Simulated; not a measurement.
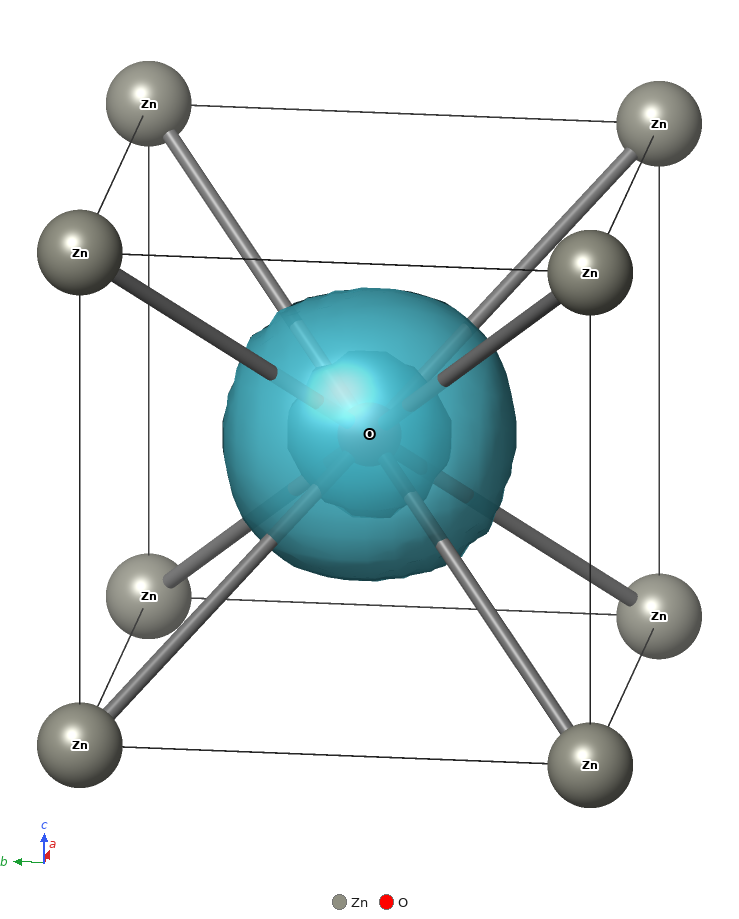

ZnO. Isosurface of the ELF at 0.75 (cyan), seen at an oblique angle. Core shells and regions of very low density are left out. Sticks mark near contacts.

Space group Pm-3m; started from the CsCl prototype, which need not be the ambient phase.

These are results of an electronic-structure code, DFT, r2SCAN, plane waves, PAW, not measurements.

In a PAW calculation such maps are meaningful between the atoms, not at the nuclei.

```
Zn O
1.0
     2.64617    0.00000    0.00000
     0.00000    2.64617    0.00000
     0.00000    0.00000    2.64617
Zn O
1 1
Cartesian
  0.0000 0.0000 0.0000
  1.3231 1.3231 1.3231
```

> What do the ELF domains correspond to?

At this value the surface marks out one region wrapped around O (its valence shell), counted in one cell of 2 atoms. Any copies at cell faces, edges or corners count once.

Values along some short contacts:
Zn–O (2.29 Å): the ELF peaks at about 0.80 in the valence shell of O, 0.6 Å from its nucleus, and drops to about 0.10 between the two atoms; no shared electron pair shows on this line.

Cost: the r2SCAN single point behind this (2 atoms in its input) took 1.1 s (wall time) on 4 threads of Intel Xeon Platinum 8488C (Sapphire Rapids). The command was `dft run input.yaml --threads 4 --pin off --max-ram 3686MiB --backend cpu --events-out ev --progress --plain --runs-dir out`. The host was shared, and the program was a development build.
